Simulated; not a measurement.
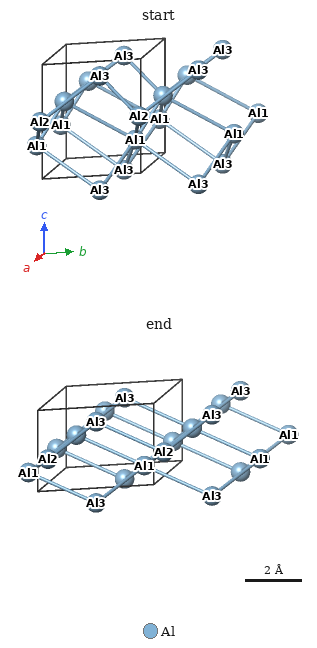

The structure of a crystal of Al (built on the trigonal selenium_152 type) (coarse preliminary run) before (top) and after (bottom) a relaxation, at one scale.

Style: ball-and-stick. Shown: the cell of the calculation, repeated 2 × 2 × 1 with one cell outlined, slightly off an axis.

Case: trigonal selenium type (P3_121, No. 152).

The calculation used DFT r2SCAN, scalar-relativistic, plane waves, PAW. Set-up: plane-wave cutoff 500 eV; k-point mesh 6 × 6 × 4; occupations gaussian; smearing width 0.1 eV; no spin polarisation; cell and atoms relaxed; force threshold 0.04 eV/Å; at most 70 steps.

Describe what moved and what it gained.

Answer. Over 11 accepted moves (12 points after the start) the energy falls by 1906 meV per atom. Largest force component: 9.6 eV/Å at the start, 0.0026 eV/Å at the end. The pressure goes from 43.86 to 0.09 GPa. At 1 point the geometry stayed and the basis and grid were re-selected for the new cell (energy shift of 1.1 meV per atom at most each time). The largest moves relative to the cell, 0.47 Å, are those of Al1, Al2 and Al3. Al2 goes along +b. Cell: a = b 3.716 → 4.363 Å (+17.4 %), c 4.216 → 2.996 Å (−28.9 %). Volume −2.0 %. Near-neighbour distances that change, for instance: Al1–Al2 2.020 → 2.710 Å, Al1–Al2 (another image) 2.924 → 2.710 Å. Bond angles that change, for instance: Al2–Al1–Al3 103.1° → 72.8°, Al2–Al1–Al2 78.9° → 107.2°, Al2–Al1–Al3 99.0° → 72.8°. The space group (tolerance 0.01 Å) goes from P3_121 (No. 152) to R-3m (No. 166).

Limits of the set-up: the k-point mesh may be coarse for a cell with partly filled bands.

The r2SCAN cell relaxation behind this (3 atoms in its input) took 50 s of wall time on one thread (processor not recorded). The program was a development build.
